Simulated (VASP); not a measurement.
The VASP input:

INCAR:
```
ENCUT = 500.000000
ENCUTGW = 120.000000
SIGMA = 0.010000
EDIFF = 1.00e-07
ALGO = EVGW0
GGA = PE
PREC = Accurate
PRECFOCK = Fast
ISMEAR = 0
ISTART = 1
NBANDS = 90
NELM = 120
NOMEGA = 64
NBANDSGW = 16
LASPH = .TRUE.
LCHARG = .FALSE.
LWAVE = .FALSE.
LREAL = .FALSE.
NELMGW = 1
ENCUTGWSOFT = 120
```

KPOINTS:
```
KPOINTS created by Atomic Simulation Environment
0
Gamma
6 6 6
0 0 0
```

POSCAR:
```
Ca O
 1.0000000000000000
    -0.0000000000000000    2.3975501229068663    2.3975501229068663
     2.3975501229068663   -0.0000000000000000    2.3975501229068663
     2.3975501229068663    2.3975501229068663   -0.0000000000000000
 Ca  O
   1   1
Cartesian
  0.0000000000000000  0.0000000000000000  0.0000000000000000
  2.3975501229068663  2.3975501229068663  2.3975501229068663
```

System: CaO, space group Fm-3m (No. 225), 2 atoms in the cell, rocksalt type.

Computed with VASP: G0W0 on PBE, plane waves, PAW, 6×6×6 k mesh, 500 eV cutoff.

What do the quasiparticle corrections do to the gap?

The gap on the mesh goes from 3.66 eV in PBE to 5.81 eV, an opening of 2.15 eV. The valence top moves by −0.83 eV and the conduction bottom by +1.33 eV. A rigid shift fails: within 3 eV of the edges the corrections spread by 0.4 eV among the filled and 1.3 eV among the empty levels.

These values hold for 82 empty bands and a screening cutoff of 120 eV on this mesh, not for the basis limit.

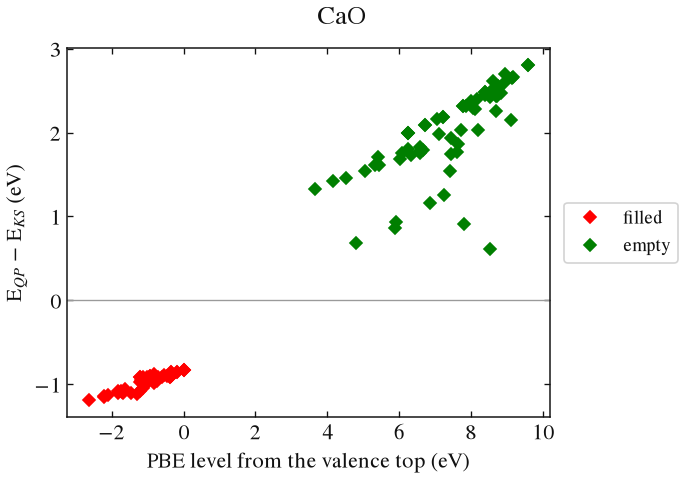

Quasiparticle corrections against the Kohn-Sham levels, at the k points for which they were computed.
